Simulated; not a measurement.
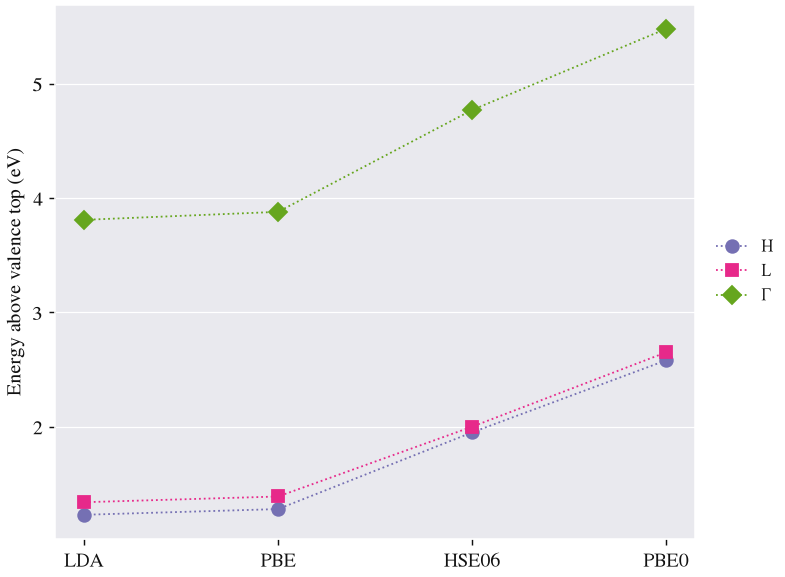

Lowest conduction level at each named k point, counted from the valence-band top at H, by several methods on one cell of PbO, space group P6_3/mmc, 4 atoms in the cell, relaxed with r2SCAN; a = 4.260 Å, c = 5.277 Å (hexagonal axes). All runs are without spin-orbit coupling and carry no moments.

| method | program | H (eV) | L (eV) | Γ (eV) |
| --- | --- | --- | --- | --- |
| LDA | unnamed code | 1.23 | 1.34 | 3.81 |
| PBE | unnamed code | 1.28 | 1.39 | 3.88 |
| HSE06 | unnamed code | 1.95 | 2.00 | 4.77 |
| PBE0 | unnamed code | 2.58 | 2.65 | 5.48 |

> Estimate the G0W0@LDA values. It was run as: LDA, built-in PAW set, 6×6×4 k mesh, 420 eV cutoff, fixed occupations, G0W0 with empty bands 311, screening cutoff 140 eV and frequency treatment contour deformation.

It starts from LDA, whose row gives 1.23 eV at H. G0W0@LDA gives 1.59 eV at H, 1.73 eV at L and 4.36 eV at Γ, which is +0.36 eV from LDA at H.

> Does G0W0@LDA shift these levels rigidly from LDA?

The shifts are +0.36 eV at H, +0.39 eV at L and +0.55 eV at Γ: a spread of 0.20 eV on a mean of 0.44 eV, so one shift doesn't describe them.

> How do the methods rank at H?

From low to high: LDA 1.23, PBE 1.28, G0W0@LDA 1.59, HSE06 1.95, PBE0 2.58 eV.

Settings. LDA: built-in PAW set, 12×12×6 k mesh, 420 eV cutoff, fixed occupations. PBE: built-in PAW set, 12×12×6 k mesh, 420 eV cutoff, Fermi-Dirac smearing of 0.02 eV. HSE06: built-in PAW set, 6×6×4 k mesh, 420 eV cutoff, fixed occupations. PBE0: built-in PAW set, 6×6×4 k mesh, 420 eV cutoff, fixed occupations.

These are five of the 8 methods that were run on this cell. Spin-orbit coupling is left out, which matters for Pb. The usual form of PbO is litharge (tetragonal). LDA, G0W0@LDA, HSE06 and PBE0: the PAW data sets were made with another functional. The GW values are at finite bands, cutoffs and mesh, short of the basis limit.

Time and hardware: 5 timed runs behind this (inputs of 4 atoms) took 9.7 s to 14 min of wall time each (median 3.4 min), on 2 threads of Arm Neoverse N1 or Intel Xeon at 2.5 GHz (Skylake/Cascade Lake). Of these: LDA single point, 9.7 s; PBE band structure, 14 s; PBE0 single point, 3.4 min; HSE06 single point, 3.4 min. Launch command of the longest: `dft run input.yaml --threads 2 --pin off --max-ram 3686MiB --backend cpu --events-out ev --progress --plain --runs-dir out`. This isn't a like-for-like benchmark. The hosts were shared, and the program was a development build.
